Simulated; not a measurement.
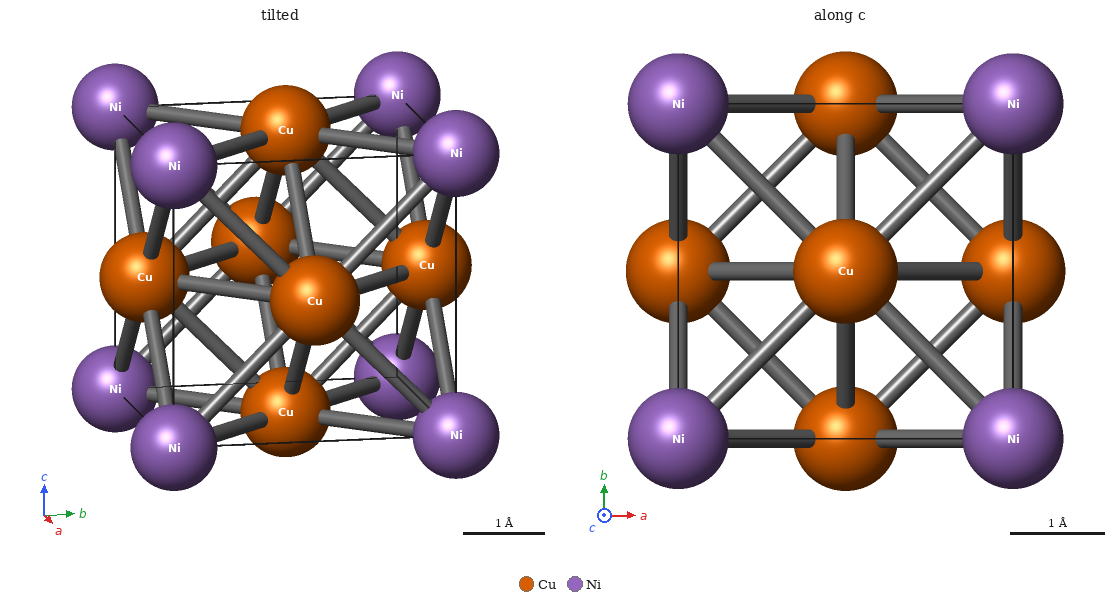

An orthographic ball-and-stick view of the structure, slightly off an axis and along the c axis. The conventional unit cell is drawn as a box. Cell: a = 3.60 Å, b = 3.60 Å, c = 3.60 Å, α = 90.00°, β = 90.00°, γ = 90.00°.

The cell started as a structure type filled with these elements by a generator (whether the compound takes this form wasn't checked). Earlier steps of the study, as a rule a relaxation of our own, may have changed the cell and positions, so they can lie some per cent off the listed ones. It was the input of a calculation with the program.

Q: In words:

A: It has the composition Cu3Ni. The lattice is primitive cubic and the space group Pm-3m (No. 221). Type of structure: Cu₃Au (L1₂) type. One cell contains 3 Cu, 1 Ni, 4 atoms in all. About every Cu there are eight Cu and four Ni in a cuboctahedral arrangement (about 2.5 Å to Cu, 2.5 Å to Ni). About every Ni there are twelve Cu in a cuboctahedral arrangement at about 2.5 Å. The bonds build a three-dimensional framework.

Setup: DFT r2SCAN, scalar-relativistic, plane waves, PAW; a basis cut at 500 eV, Brillouin-zone sampling on a 14×14×14 mesh, Gaussian smearing of 0.1 eV, no spin polarisation (a spin-restricted run, not always the ground state).

Q: Is the electronic structure metallic or gapped?

A: No gap: in this calculation bands cross the Fermi level.

Q: What net charge does each kind of atom have (Bader)?

A: Cu +0.02 e; Ni -0.07 e.

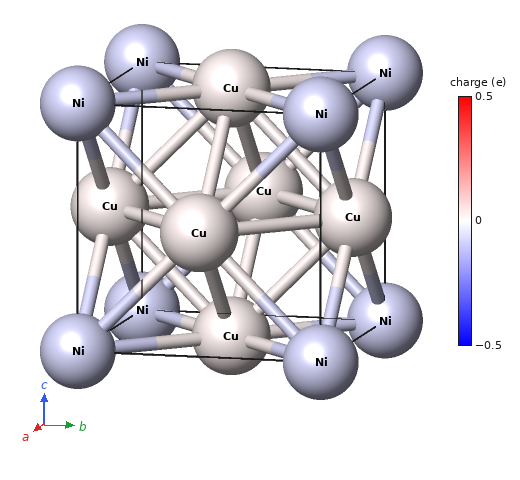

The atoms coloured by those charges. The run's cell of 4 atoms is drawn.

Q: Is this the relaxed geometry?

A: No. All forces vanish to within 0.01 eV/Å. The pressure is -7.0 GPa, so the cell would contract.

Run time: the r2SCAN single point behind this (4 atoms in its input) took 93 s of wall time on one thread of Arm Neoverse V2, with a peak memory of 0.61 GiB. Launch command: `dft run input.yaml --threads 1 --pin off --max-ram 2560MiB --backend cpu --events-out ev --progress --plain --runs-dir out`. The host was shared, so the time is rough. The program was a development build.
